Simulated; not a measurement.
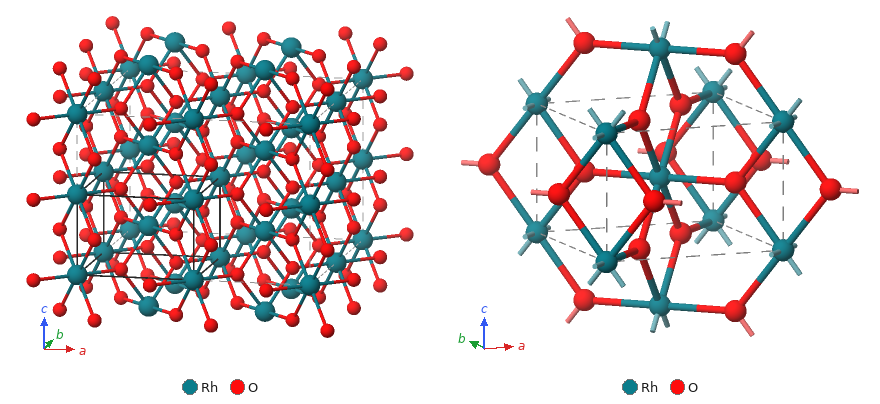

Left: the structure. Right: its underlying net. Nodes are coloured by element. Short stubs are edges that leave the cut-out.

RhO2 (space group P4_2/mnm, No. 136): coordinates from a relaxation with DFT, PAW plane waves, r2scan+U, spin-orbit; the starting structure was generated, so it need not be a known form of this composition.

Bonds are taken as O–Rh below 2.2 Å. The graph is simplified in the usual way: terminal and isolated atoms are pruned, two-connected atoms become edges.

The result is a binodal (3,6)-connected, three-periodic net: O is a 3-connected node; Rh is a 6-connected node, in the ratio 2:1. It is the rtl net, known from rutile. It is a single net, without interpenetration.

```json
{"node": "O", "links": "3", "point symbol": "4·6²", "coordination sequence": "3 14 19 62"}
{"node": "Rh", "links": "6", "point symbol": "4²·6¹⁰·8³", "coordination sequence": "6 10 38 34"}
```

Time and hardware: the run behind this (6 atoms in its input) took 1.9 min (wall time) on 2 threads of Intel Xeon 6975P-C (Granite Rapids). The host was shared, so the time is rough. The program was a development build.
